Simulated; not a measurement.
## Mending a single-point calculation on SnO

System: SnO (P6₃mc, 4 atoms in the cell).
Method of run A: DFT, r2SCAN, plane waves, PAW.

The structure was built on a prototype by a generator. The geometry comes from this level: r2SCAN. Text and figures count atoms from 1; the logs count them from 0 in places.

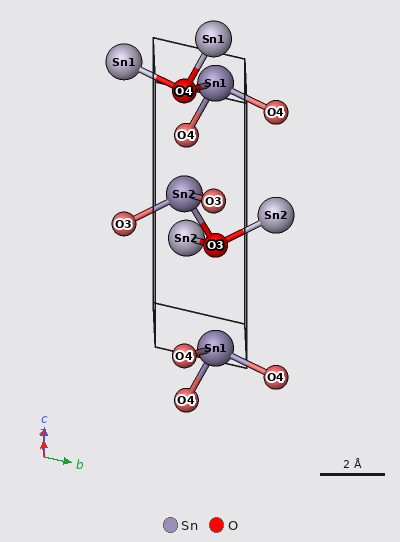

Fig. 1: The input geometry (ball-and-stick view of the cell of the calculation, seen at an oblique angle; neighbours outside the cell are drawn fainter; atoms are numbered from 1 in the order of the input). An atom can appear more than once, as a periodic image. Near neighbours in the periodic cell (some may lie outside the picture): Sn has 3 O at 2.16 Å; O has 3 Sn at 2.16 Å.

### Input, run A
```yaml
crystal:
  lattice:
    - [3.2981563332, 0.0, 0.0]
    - [-1.6490781666, 2.8562871702, 0.0]
    - [0.0, 0.0, 9.2163704805]
  atoms:
    - { symbol: Sn, position: [0.3333333333, 0.6666666667, -0.006637471] }
    - { symbol: Sn, position: [0.6666666667, 0.3333333333, 0.493362529] }
    - { symbol: O, position: [0.3333333333, 0.6666666667, 0.381637471] }
    - { symbol: O, position: [0.6666666667, 0.3333333333, 0.881637471] }
kpoints:
  mp_grid: { grid: [6, 6, 2] }
hamiltonian:
  xc: r2scan
scf:
  occupations: { method: fixed }
  n_extra_bands: 5
  mixing: { beta: 5.0 }
  max_iter: 100
output:
  forces: true
  stress: true
  eigenvalues: true
```

Command:
```bash
dft run input.yaml --threads 4 --pin off --max-ram 3686MiB --backend cpu --events-out ev --progress --plain --runs-dir out
```

Hardware: 4 threads of Arm Neoverse V1, 24 GiB of memory available, shared host.

### Output (run A)
```
Error: invalid value for `scf.mixing.beta`: must be finite and in (0, 1]; got 5
```

> What should be changed in this input?

Some settings of this run were drawn to be unusual or wrong. The program refused the input: “invalid value for `scf.mixing.beta`: must be finite and in (0, 1]; got 5”

A run of the same system that converges differs from this input as follows (lines with − go, lines with + come):
```diff
-  mixing: { beta: 5.0 }
-  max_iter: 100
```

### Output, shortened to warnings, some set-up lines, iterations and results (run B)
```
Basis set: ecut = 500 eV, 2169 PW (Γ), exchange–correlation on 100×100×288 points (64 copies of the dense FFT grid, shifted against one another)
Symmetry: 12 space group operations
k-points: 14 of 72
Initial density: superposition of atomic densities (neutral atoms: chi_scale 0, normalization atom), corrected by the library's trained network
[...]
SCF iter   1: F=—  HF=-13213.085786 eV  |F-HF|=—  |Δ(HF+E_count)|=         —  Δρ=7.85e-3  dr2=5.81e-2  dr2_τ=1.04e-1  ethr=1.77e-3  ⟨swp⟩=4.9  Hψ=1398  notcnv=0  defer=39
SCF iter   2: F=—  HF=-13213.145412 eV  |F-HF|=—  |Δ(HF+E_count)|=   5.96e-2  Δρ=4.34e-3  dr2=1.23e-2  dr2_τ=1.25e-3  ethr=1.45e-4  ⟨swp⟩=2.1  Hψ=632  notcnv=0  defer=41
SCF iter   3: F=—  HF=-13213.146613 eV  |F-HF|=—  |Δ(HF+E_count)|=   1.20e-3  Δρ=1.71e-3  dr2=2.85e-3  dr2_τ=2.90e-4  ethr=3.08e-5  ⟨swp⟩=3.0  Hψ=644  notcnv=0  defer=42
SCF iter   4: F=—  HF=-13213.146663 eV  |F-HF|=—  |Δ(HF+E_count)|=   4.96e-5  Δρ=6.09e-4  dr2=2.67e-4  dr2_τ=2.77e-5  ethr=7.12e-6  ⟨swp⟩=2.0  Hψ=494  notcnv=0  defer=42
SCF iter   5: F=—  HF=-13213.146666 eV  |F-HF|=—  |Δ(HF+E_count)|=   3.04e-6  Δρ=1.31e-4  dr2=1.09e-5  dr2_τ=8.75e-7  ethr=6.68e-7  ⟨swp⟩=2.0  Hψ=452  notcnv=0  defer=38
SCF iter   6: F=—  HF=-13213.146676 eV  |F-HF|=—  |Δ(HF+E_count)|=   1.04e-5  Δρ=2.65e-5  dr2=4.71e-7  dr2_τ=3.28e-8  ethr=2.72e-8  ⟨swp⟩=2.0  Hψ=459  notcnv=0  defer=15
SCF iter   7: F=-13213.146677 eV  HF=-13213.146677 eV  |F-HF|=2.32e-8  |Δ(HF+E_count)|=   4.96e-7  Δρ=5.62e-6  dr2=1.92e-8  dr2_τ=1.21e-9  ethr=2.50e-10  ⟨swp⟩=11.1  Hψ=2058  …
SCF 1 converged in 7 iterations: F = -13213.146677 eV  dr2 = 1.92e-8
SCF converged after 7 iterations
Free energy (F): -13213.146677 eV
Harris-Foulkes:  -13213.146677 eV  (|F-HF|=2.32e-8)
Internal energy: -13213.146677 eV  (E = F + TS)
E sigma→0 (E₀):  -13213.146677 eV
Fermi energy:    5.967981 eV
--- Per-component energies (eV) ---
  E_band       = -329.549126
  E_kinetic    = 722.988918
  E_local      = -3381.489394  (includes V_loc(G=0)·N_el)
  E_nonlocal   = 29.766513
  E_hartree    = 1745.641469
  E_xc         = -895.677939
  E_vxc        = -419.658021  (∫ρ·V_xc dr)
  E_paw        = -8637.306505  (= ΣΔE_a)
  E_vpaw       = -799.604766  (= ΣTr[D̂ρ^β])
  E_aug_tail   = 0.002058  (compensation charges beyond the density's cutoff)
  E_vtau       = 27.160663  (kinetic-family band-sum trace: ∫τ·v_τ [+ j·A + Jᵃ·Aᵃ] dr)
  E_ewald      = -2798.478554
  E_core_change = 1.406758  (= ΣΔE_core)
  E_smearing   = -0.000000  (= −TS)
  E_closure    = -0.000000  (closes the sum)
  Σ components = -13213.146677   (vs F -13213.146677, Δ=0.00e0)
--- Forces (eV/Å), atoms counted from 1 ---
  atom   1  Sn     0.00000000    -0.00000000    -0.00013945
  atom   2  Sn     0.00000000     0.00000000    -0.00013945
  atom   3  O     -0.00000000     0.00000000     0.00023886
  atom   4  O      0.00000000    -0.00000000     0.00023886
  max |Σ_I F_I| component: 1.99e-4 eV/Å
--- Stress (GPa, compression-positive) ---
        0.011746       0.000000      -0.000000
        0.000000       0.011746       0.000000
        0.000000       0.000000       0.021057
  P = ⅓ Tr σ = 0.0148 GPa (0.148 kbar)
```

### The two runs side by side

| quantity | run A | run B |
| --- | --- | --- |
| outcome | refused | converged |
| free energy per atom (eV) | – | −3303.2867 |
| gap on the mesh (eV) | – | 1.63 |
| pressure (GPa) | – | 0.01 |
| volume per atom (Å³) | – | 21.71 |
| largest force (eV/Å) | – | 0.000 |
| SCF iterations | – | 7 |
| irreducible k-points | – | 14 |
| plane waves at Γ | – | 2169 |
